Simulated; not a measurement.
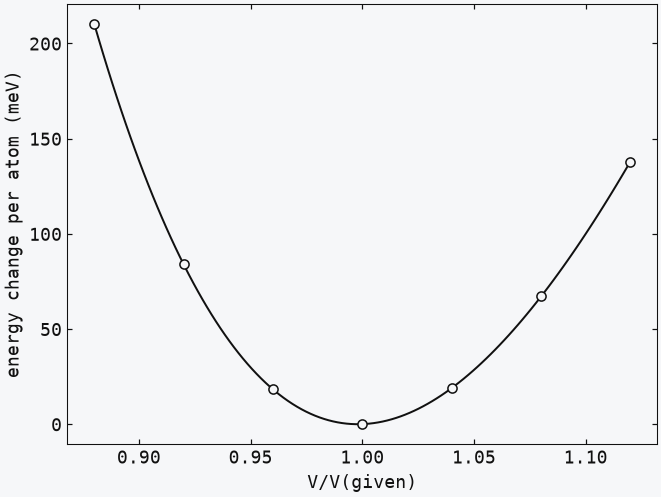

The plot gives the computed energy change per atom against V/V(given).

Computed with an electronic-structure code: plane-wave DFT, scalar-relativistic PAW made under PBE with cores redone for the functional, no dispersion; the given relaxed cell is scaled uniformly, energy at zero smearing counts from the unscaled cell, pressure at the given Fermi-Dirac smearing is positive in compression. Level: PBEsol, no spin polarisation.

**For which of these solids was it computed?**
A. Rb, Pm-3m (No. 221), 94.1 Å³/atom
B. Rh, Im-3m (No. 229), 13.9 Å³/atom
C. Ge, Im-3m (No. 229), 18.3 Å³/atom

B, Rh: energy change per atom from 0 meV to 210 meV, V0 13.89 Å³/atom, B0 269 GPa. The others give: Rb, energy change per atom from 0.00 meV to 9.93 meV, V0 93.07 Å³/atom, B0 2.34 GPa; Ge, energy change per atom from 0.00 meV to 66.58 meV, V0 18.14 Å³/atom, B0 75.2 GPa.

Timing: 21 timed runs behind this (PBEsol equation of state) took 0.51 to 1.6 s of wall time each (median 0.78 s), on 2 threads of Arm Neoverse V2 (where recorded). Some hosts were shared, and the program was a development build.
